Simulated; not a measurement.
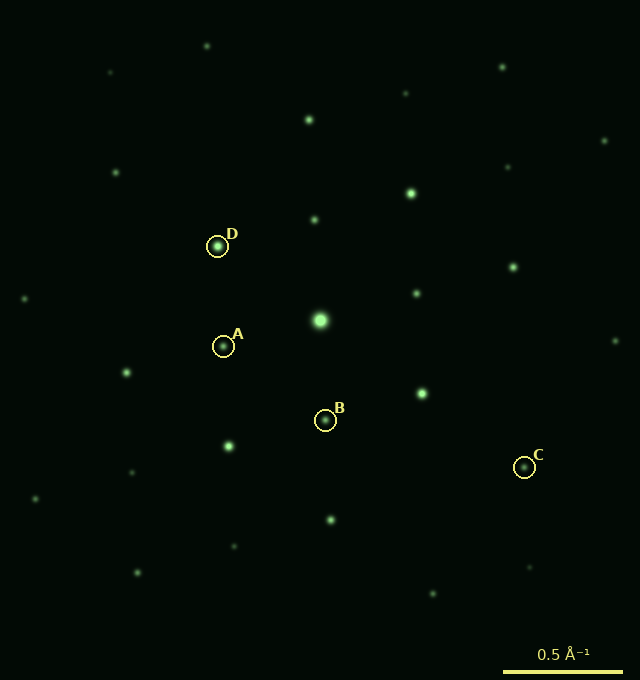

Simulated selected-area electron diffraction pattern (200 kV, kinematic approximation, thin crystal, B = 0.8 Å² for all atoms). The zone axis points towards the electron source and the pattern is seen from the source side.

TiC, space group P6_3/mmc (No. 194), a = 3.042 Å, c = 5.381 Å (hexagonal axes). Structure: coordinates from a relaxation with DFT PBE, scalar-relativistic, plane waves, PAW; the starting structure was generated, so it need not be a known form of this composition.

```cif
data_structure
_symmetry_space_group_name_H-M 'P6_3/mmc'
_symmetry_Int_Tables_number 194
_cell_length_a 3.0416
_cell_length_b 3.0416
_cell_length_c 5.3812
_cell_angle_alpha 90.000
_cell_angle_beta 90.000
_cell_angle_gamma 120.000
_cell_volume 43.11
loop_
_atom_site_label
_atom_site_type_symbol
_atom_site_symmetry_multiplicity
_atom_site_Wyckoff_symbol
_atom_site_fract_x
_atom_site_fract_y
_atom_site_fract_z
_atom_site_occupancy
Ti1 Ti 2 a 0.00000 0.00000 0.00000 1
C1 C 2 c 0.33333 0.66667 0.25000 1
```

Spot A is indexed 0 -1 1 and spot B 1 -1 -1.

Index the other marked spots.

C = −2A + 2B = 2 0 -4 (d = 0.941 Å). D = A − B = -1 0 2 (d = 1.882 Å).

Give [uvw].

The cross product of A and B is parallel to [211]; every spot obeys hu + kv + lw = 0.

A run of the PBE cell relaxation behind this (4 atoms in its input) took 27 s of wall time on one thread of AMD EPYC 7R43 (Zen 3), with a peak memory of 0.47 GiB. Launch command: `dft run input.yaml --threads 1 --pin off --max-ram 2560MiB --backend cpu --events-out ev --progress --plain --runs-dir out`. The host was shared, and the program was a development build.
